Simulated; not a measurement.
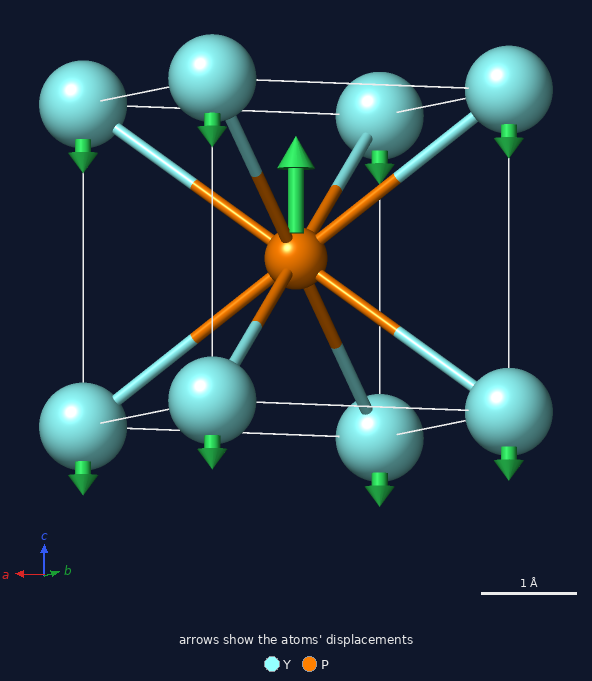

The lowest optical mode of a crystal of YP (a generated structure) at a fixed volume, space group Pm-3m (No. 221), at the zone centre. Displacements are drawn as green arrows; their common scale and sign are arbitrary. A ball-and-stick model of the cell of the calculation, seen from a free direction.

Method: DFT LDA, scalar-relativistic, plane waves, PAW. (plane-wave cutoff 420 eV; k-point mesh 12 × 12 × 12; occupations fermi dirac; smearing width 0.15 eV; no spin polarisation)

The frequencies depend somewhat on the k-mesh and the smearing.

Is this crystal at a minimum with respect to the drawn distortion?

Answer. Yes: this softest mode has a real frequency, and so have all others here. That speaks for this wave vector alone: the rest of the zone wasn't checked in this run. This is the T₁u mode (triply degenerate; one member of the set is drawn) at 163 cm⁻¹, the only optical level, infrared-active by symmetry. The P sublattice moves against the Y sublattice, along c; the kinetic energy is shared as P 74 %, Y 26 %. The crystal is a metal, so free carriers screen the infrared response.

Cost: the LDA phonon run behind this took 20 s of wall time on one thread of Arm Neoverse V2, with a peak memory of 0.53 GiB. The command was `dft run input.yaml --threads 1 --pin off --max-ram 1228MiB --backend cpu --events-out ev --progress --plain --runs-dir out`. The host was shared, and the program was a development build.
